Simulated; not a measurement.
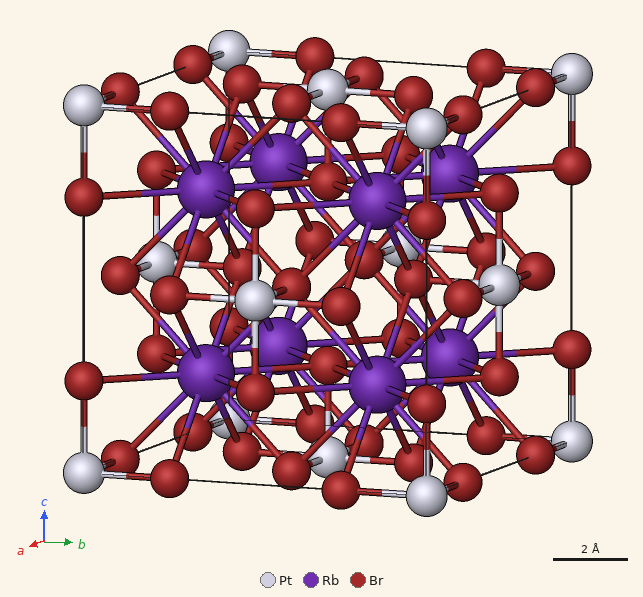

Ball-and-stick drawing of the structure, looking slightly off an axis. The conventional unit cell is outlined; an atom on or near a face, edge or corner is repeated at each equivalent position. Cell: a = 10.15 Å, b = 10.15 Å, c = 10.15 Å, α = 90.00°, β = 90.00°, γ = 90.00°.

About the cell: it is a generated cell, made by putting these elements into a known structure type (the compound may or may not exist in this form), and it is unrelaxed. It went into a calculation with the program.

### Characterise what is shown.

Chemical formula Rb2PtBr6. Its lattice is face-centred cubic, its space group Fm-3m (No. 225). With Z = 4, the cell contains 8 Rb, 4 Pt, 24 Br. The neighbours of Pt are six Br in an octahedral arrangement at about 2.5 Å. Rb bonds to twelve Br in a cuboctahedral arrangement at about 3.6 Å. Each Br atom is coordinated by four Rb and one Pt in a distorted square pyramidal arrangement (about 3.6 Å to Rb, 2.5 Å to Pt). With all bonds counted the structure is a three-dimensional framework. Leaving out the bonds to Rb, what remains is separate PtBr6 groups.

Level of theory and settings: unnamed code, DFT, PAW plane waves, r2SCAN, plane-wave cutoff 500 eV, k-points about 0.21 Å⁻¹ apart, Methfessel-Paxton smearing of 0.033 eV, no spin polarisation.

### Does it come out as a metal, or with a gap?

A semiconductor at this level, with a gap of 0.98 eV on the k-mesh.

### Predict the Bader charges.

Rb +0.85 e; Pt +0.65 e; Br -0.39 e.

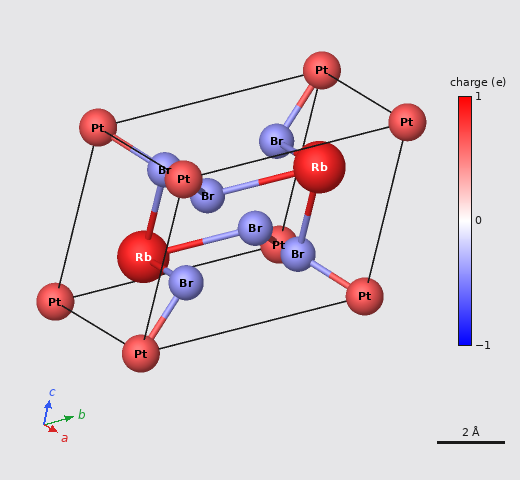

The atoms coloured by those charges. The run's cell of 9 atoms is drawn, so axes and origin can differ from the first picture.

### Is this the optimised geometry for these settings?

No. The largest force is 0.82 eV/Å, on Br. The pressure is 0.4 GPa, so the cell would expand.

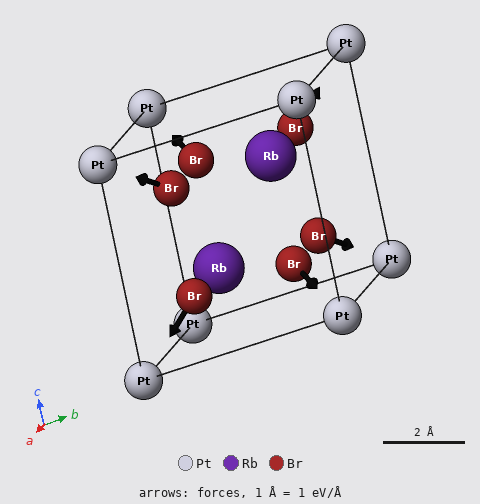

The forces as arrows. The run's cell of 9 atoms is drawn, so axes and origin can differ from the first picture.

The run behind this (9 atoms in its input) took 74 s on one thread (processor not recorded). The program was a development build.
